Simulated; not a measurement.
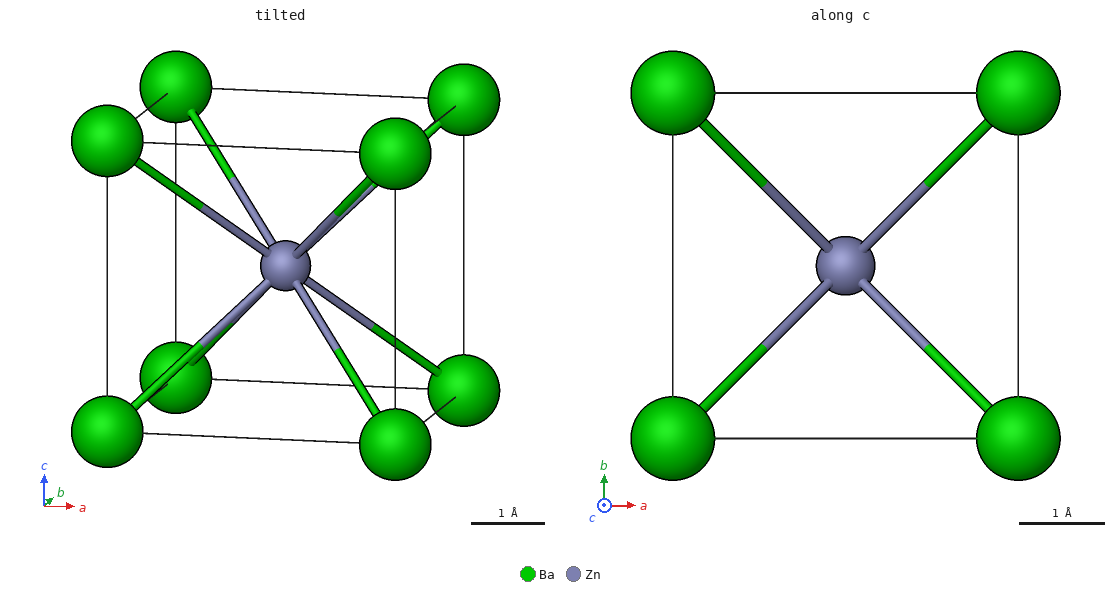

Crystal structure, ball-and-stick style, seen slightly off an axis and along the c axis. The wireframe shows the conventional unit cell.

BaZn, caesium chloride (CsCl, B2) type, space group Pm-3m (No. 221), a = 4.099 Å, b = 4.099 Å, c = 4.099 Å, α = 90.00°, β = 90.00°, γ = 90.00°. Origin of the cell: a structure type filled with these elements by a generator (whether the compound takes this form wasn't checked). Earlier steps of the study, as a rule a relaxation of our own, may have changed the cell and positions, so they can lie some per cent off the listed ones. A calculation with the program used it as input.

This one geometry was computed with an electronic-structure code (DFT, plane waves, PAW) at five levels of theory: r2SCAN, PBE, PBE with spin-orbit coupling, PBEsol and LDA.

Which level gives the highest pressure at this volume, and what does that say about its equilibrium volume?

Highest: r2SCAN (-0.4 GPa), PBE (0.0 GPa) and PBE with spin-orbit coupling (0.0 GPa), which points to the largest equilibrium volume. Lowest, with the smallest volume: LDA (-2.8 GPa). Levels within 0.5 GPa of each other can't be told apart.

How does the band gap change with the level of theory?

All levels give a metal.

Collect the results in a table.

| level | cutoff (eV) | k-mesh of the run's cell | gap (eV) | pressure (GPa) |
| --- | --- | --- | --- | --- |
| r2SCAN | 500 | 8×8×8 | metal | -0.4 |
| PBE | 420 | 8×8×8 | metal | 0.0 |
| PBE with spin-orbit coupling | 420 | 8×8×8 | metal | 0.0 |
| PBEsol | 420 | 8×8×8 | metal | -1.7 |
| LDA | 420 | 8×8×8 | metal | -2.8 |

Gaps are taken on the k-mesh or band path of each run.

Wall time of the runs with 2 atoms in the input: PBE single point, 1.5 s; LDA single point, 1.8 s; PBEsol single point, 1.9 s; r2SCAN single point, 4.3 s; PBE single point with spin-orbit coupling, 14 s. They ran on 2 threads of Arm Neoverse V1. Launch command: `dft run input.yaml --threads 2 --pin off --max-ram 2662MiB --backend cpu --events-out ev --progress --plain --runs-dir out`. Each time covers all that its run computed. The hosts were shared, and the program was a development build.
